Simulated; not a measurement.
AlNi3 (Pm-3m, No. 221): the end point of a relaxation with DFT PBE, scalar-relativistic, plane waves, PAW; the starting structure was generated, so it need not be a known form of this composition.

```yaml
crystal:
  lattice:
    - [3.56675, 0.00000, 0.00000]
    - [0.00000, 3.56675, 0.00000]
    - [0.00000, 0.00000, 3.56675]
  atoms:
    - { symbol: Al, position: [0.00000, 0.00000, 0.00000] }
    - { symbol: Ni, position: [0.00000, 0.50000, 0.50000] }
    - { symbol: Ni, position: [0.50000, 0.00000, 0.50000] }
    - { symbol: Ni, position: [0.50000, 0.50000, 0.00000] }
```

What will a Z-contrast image along [110] show? The image is simulated as a sum over atoms of Z^1.7, blurred by a 1.30 Å probe (no channelling). The probe carries 15 % of its weight in a tail 2.5 times as wide. The display is stretched by a gamma of 0.65; percentages refer to the linear signal.

Answer. The columns repeat on a rectangular net of 2.52 × 3.57 Å (plane group p2mm). The brightest columns hold 2 Ni per repeat; in falling brightness follow 1 Ni + 1 Al (about 60 %). Brightness is counted from the darkest point of the image. The closest visible columns (Ni + Al and Ni) are 2.18 Å apart in projection. Along the beam the structure repeats every 5.04 Å (by the cell; the image doesn't show it).

```json
{"column": "Ni", "atoms along the beam per repeat": "2 Ni", "peak brightness": "100 %"}
{"column": "Ni + Al", "atoms along the beam per repeat": "1 Ni, 1 Al", "peak brightness": "60 %"}
```

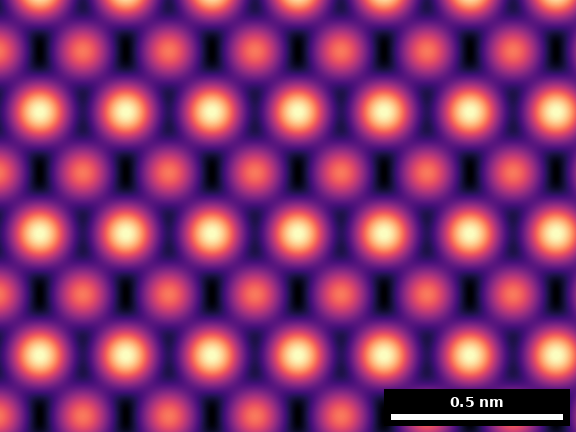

The simulated image.

The PBE cell relaxation behind this (4 atoms in its input) took 2.2 min of wall time on one thread (processor not recorded). Launch command: `dft run input.yaml --threads 1 --pin off --max-ram 2560MiB --backend cpu --events-out ev --progress --plain --runs-dir out`. The program was a development build.
